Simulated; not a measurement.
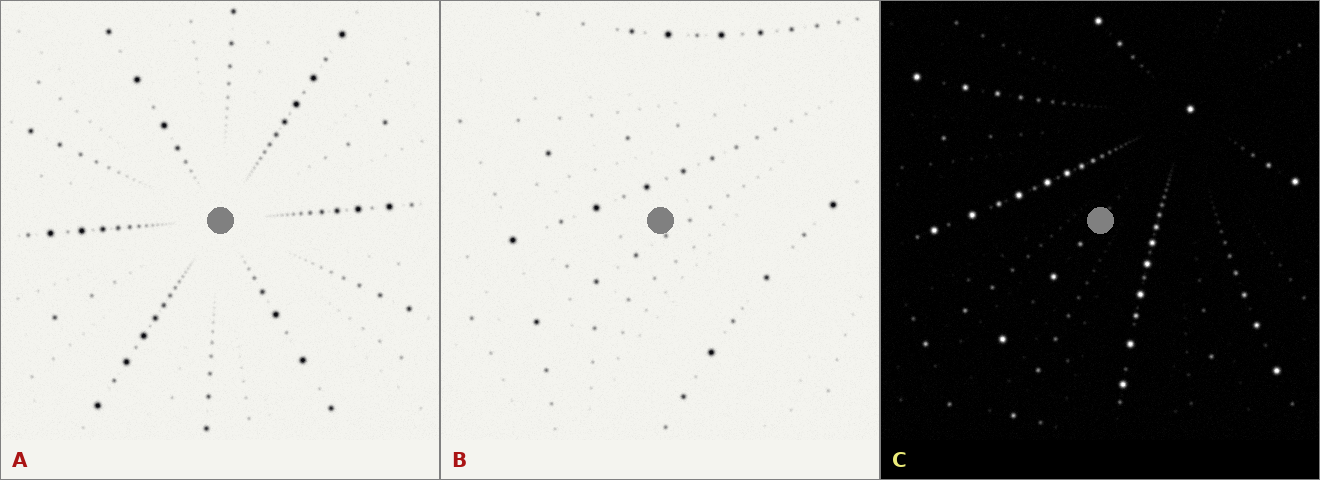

Simulated back-reflection Laue patterns (white X-rays, 0.45 to 2.2 Å, flat plate covering ±45° about the beam, kinematic intensities, seen from the source). Crystal: Mo, space group Fddd (No. 70), a = 2.625 Å, b = 5.367 Å, c = 8.853 Å. Structure: the end point of a relaxation with DFT, PBEsol, plane waves (420 eV) with PAW, scalar-relativistic; the starting structure was generated, so it need not be a known form of this composition.

| atom | site | symmetry | x | y | z |
| --- | --- | --- | --- | --- | --- |
| Mo | 8b | 222 | 0.7500 | 0.7500 | 0.7500 |

The directions [001], [101], [111] point towards the source, in some order. Which is which?

Answer. A: [001], symmetry 2mm (a twofold axis with two mirror lines). B: [111], symmetry 1 (no symmetry). C: [101], symmetry m (one mirror line). The Laue class is mmm.

The PBEsol relaxation behind this (2 atoms in its input) took 1.9 min (wall time) on 2 threads of Intel Xeon Platinum 8259CL (Skylake/Cascade Lake). The host was shared, so the time is rough. The program was a development build.
